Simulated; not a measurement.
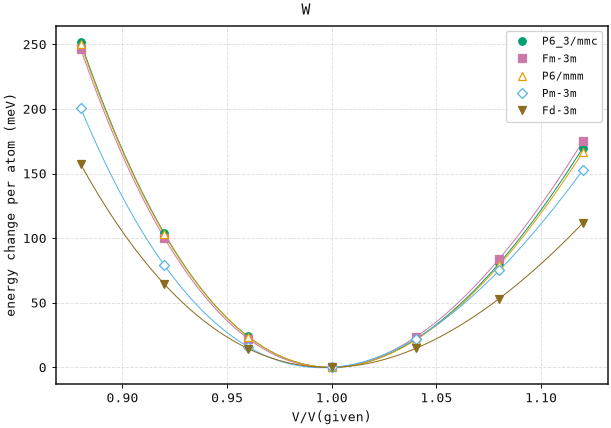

The figure shows the energy change per atom against V/V(given), with one curve for each structure, for W. Each energy curve has its own zero, so the curves don't rank the structures.

How it was computed, with an electronic-structure code: plane-wave DFT, scalar-relativistic PAW made under PBE with cores redone for the functional, no dispersion; the given relaxed cell is scaled uniformly, energy at zero smearing counts from the unscaled cell, pressure at the given Fermi-Dirac smearing is positive in compression. Level: revPBE, no spin polarisation.

- wave cutoff: 420 eV
- smearing width: 0.1 eV

Settings that differ: P6_3/mmc: k mesh 15×15×7; Fm-3m: k mesh 15×15×15; P6/mmm: k mesh 9×9×13; Pm-3m: k mesh 13×13×13; Fd-3m: k mesh 11×11×11; V(given) differs: P6_3/mmc 16.68 Å³/atom, Fm-3m 16.61 Å³/atom, P6/mmm 16.70 Å³/atom, Pm-3m 18.54 Å³/atom, Fd-3m 25.12 Å³/atom.

Time and hardware: 35 timed runs behind this (revPBE equation of state) needed 0.54 to 4.2 s of wall time each (median 1.5 s), on 2 threads of various Arm Neoverse and Intel Xeon processors (where recorded). Some hosts were shared, so the times are rough. The program was a development build.
